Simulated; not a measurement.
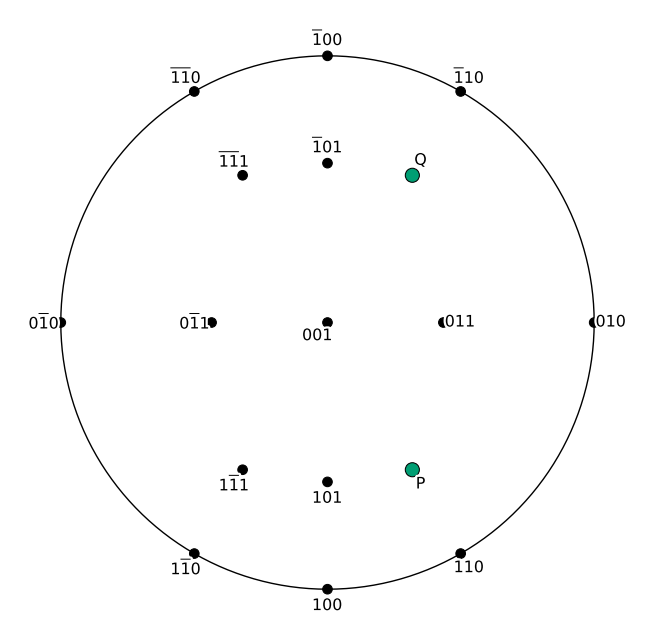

For PbSe, the end point of a relaxation with the program, DFT PBE, scalar-relativistic, plane waves, PAW; the starting structure was generated, so it need not be a known form of this composition: stereographic projection of plane normals (upper hemisphere) centred on (0 0 1). All values are computed from the atomic coordinates in the standard setting (tolerance 0.002 Å).

a = 4.264 Å, b = 7.397 Å, c = 7.927 Å, α = 90.00°, β = 90.00°, γ = 90.00°.

Index the poles marked P, Q.

P is (1 1 1), 65.0° from the centre; Q is (−1 1 1), 65.0° from the centre.

What is the angle between the normals of (1 1 1) and (1 −1 1), and what are their d_hkl = 1/|g|?

53.8°; d = 3.349 Å and 3.349 Å.

Cost: the PBE cell relaxation behind this (4 atoms in its input) took 2.8 min of wall time on one thread of Arm Neoverse V1, with a peak memory of 0.5 GiB. The host was shared with other jobs. The program was a development build.
